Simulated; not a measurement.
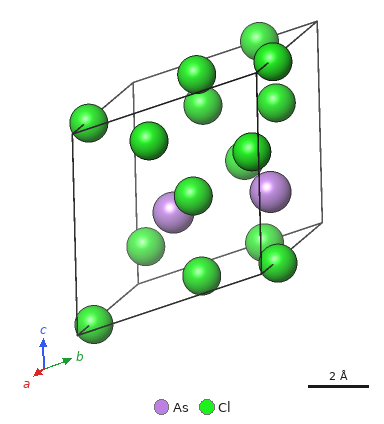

Spheres-only drawing of the structure, looking slightly off an axis. The edges of the simulation cell are marked.

```xyz
12
Lattice="8.0674 1.4955 -0.7248 -0.4964 6.7660 1.9815 1.1756 0.8293 6.9831" Properties=species:S:1:pos:R:3 pbc="T T T"
As    3.2343    3.0315    2.8203
As    3.3764    6.7657    3.5178
Cl   -0.0065    4.8017    1.3695
Cl    6.1659    5.2186    3.7460
Cl    3.4314    4.4662    6.4790
Cl    1.0480    4.7472    4.3007
Cl    0.7334    0.7186    1.3561
Cl    4.1475    7.5524    6.6377
Cl    8.2815    4.7071    5.8920
Cl    7.2002    7.9968    5.3636
Cl    7.1089    1.9380    6.3603
Cl    5.0399    4.8110    0.8887
```

Method used: DFT, PAW plane waves, r2SCAN. It ran with an energy cutoff of 500 eV, Brillouin-zone sampling on a 3×3×3 mesh, Fermi-Dirac smearing of 0.1 eV, no spin polarisation.

Q: List the Bader charges.

A: As +0.76 e; Cl -0.26 to +0.02 e.

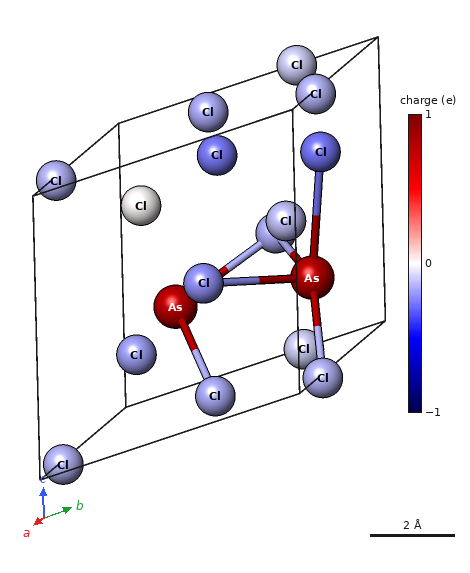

The atoms coloured by those charges.

Provenance: a made-up disordered cell; not relaxed. The program was used for an electronic-structure calculation on it.

At this level of theory the cell isn't at rest (force components up to 1.4 eV/Å), so its distances can differ from those at equilibrium, the more so the softer the solid.

Time and hardware: the run behind this (12 atoms in its input) needed 81 s on 2 threads (processor not recorded). The program was a development build.
